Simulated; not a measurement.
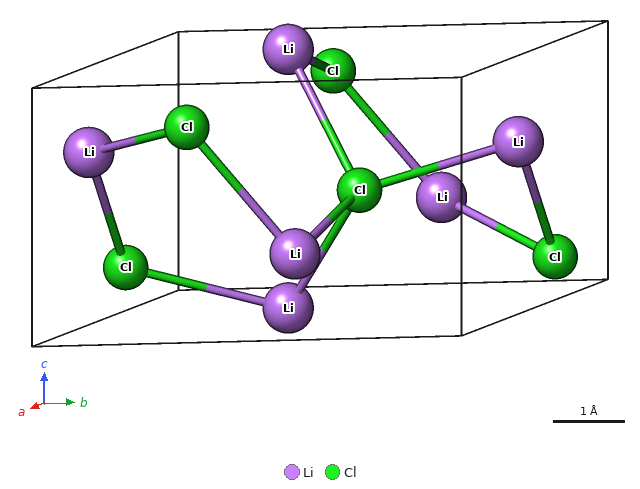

Lattice vibrations of a crystal of LiCl (a generated structure), at the zone centre. Style: ball-and-stick. Shown: the cell of the calculation, slightly off an axis.

Computed with DFT PBE, scalar-relativistic, plane waves, PAW.

The input:
```yaml
crystal:
  lattice:
    - [6.1918079841, 0.0, 0.0]
    - [-3.0959039921, 5.3622630096, 0.0]
    - [0.0, 0.0, 3.700771854]
  atoms:
    - { symbol: Li, position: [0.61236542, 0.0, 0.6666666667] }
    - { symbol: Li, position: [0.0, 0.61236542, 0.3333333333] }
    - { symbol: Li, position: [0.38763458, 0.38763458, 0.0] }
    - { symbol: Cl, position: [0.3604383152, 0.0, 0.1666666667] }
    - { symbol: Cl, position: [0.0, 0.3604383152, 0.8333333333] }
    - { symbol: Cl, position: [0.6395616848, 0.6395616848, 0.5] }
basis:
  ecutwfc: 420
kpoints:
  mp_grid: { grid: [6, 6, 6] }
hamiltonian:
  xc: pbe
scf:
  occupations: { method: fixed }
output:
  eigenvalues: true
phonons:
  method: dfpt
  dielectric: true
  rigid_motions: translations
  eigenvectors: true
  qmesh: [1, 1, 2]
  temperatures: { t_max: 1000, t_step: 100 }
  qpath:
    path:
      - [[0.0, 0.0, 0.0], [0.5, 0.0, 0.0], [0.33333333, 0.33333333, 0.0], [0.0, 0.0, 0.0], [0.0, 0.0, 0.5], [0.5, 0.0, 0.5], [0.33333333, 0.33333333, 0.5], [0.0, 0.0, 0.5]]
      - [[0.5, 0.0, 0.5], [0.5, 0.0, 0.0]]
      - [[0.33333333, 0.33333333, 0.5], [0.33333333, 0.33333333, 0.0]]
    npoints: 8
```

Launched with:
```bash
dft run input.yaml --threads 1 --pin off --max-ram 2560MiB --backend cpu --events-out ev --progress --plain --runs-dir out
```

Frequencies are those without the non-analytic (LO–TO) term.

List the optical modes.

The calculation's cell holds 6 atoms, so there are 15 optical modes, in 10 levels. The optical modes span 5E + 2A₁ + 3A₂. No level is unstable.

| level | symmetry | frequency (cm⁻¹) | activity |
| --- | --- | --- | --- |
| 1 | E | 71 | infrared- and Raman-active |
| 2 | A₁ | 121 | Raman-active |
| 3 | E | 171 | infrared- and Raman-active |
| 4 | A₂ | 179 | infrared-active |
| 5 | E | 240 | infrared- and Raman-active |
| 6 | A₂ | 248 | infrared-active |
| 7 | A₁ | 280 | Raman-active |
| 8 | E | 300 | infrared- and Raman-active |
| 9 | A₂ | 324 | infrared-active |
| 10 | E | 353 | infrared- and Raman-active |

The displacement patterns (one member of each degenerate set), 6 of the levels:

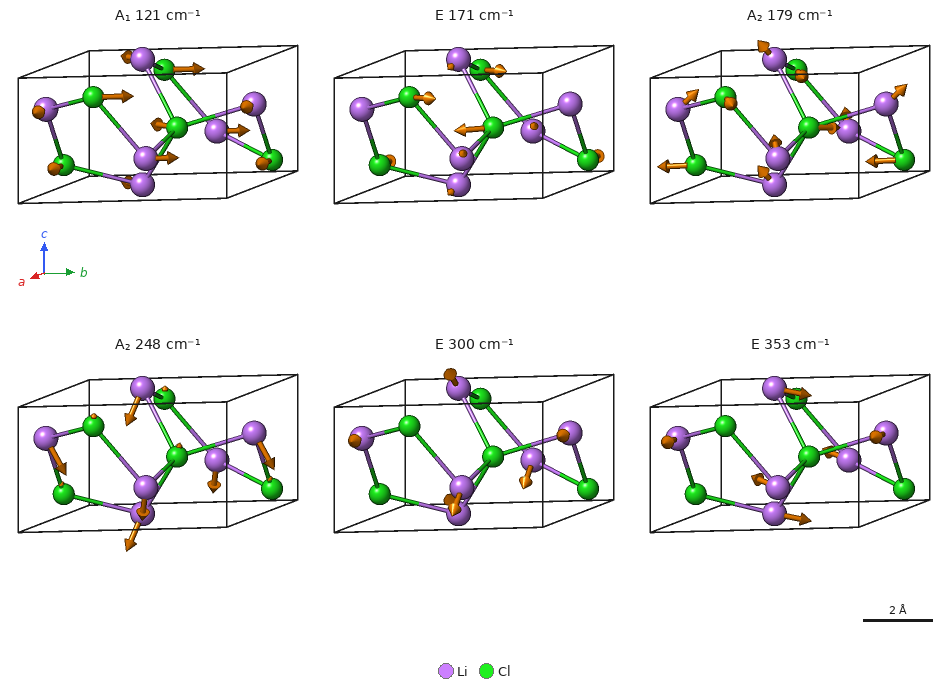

Time and hardware: the PBE phonon run behind this needed 6.3 min of wall time on one thread of Arm Neoverse V2, with a peak memory of 1.4 GiB. The host was shared, so the time is rough. The program was a development build.
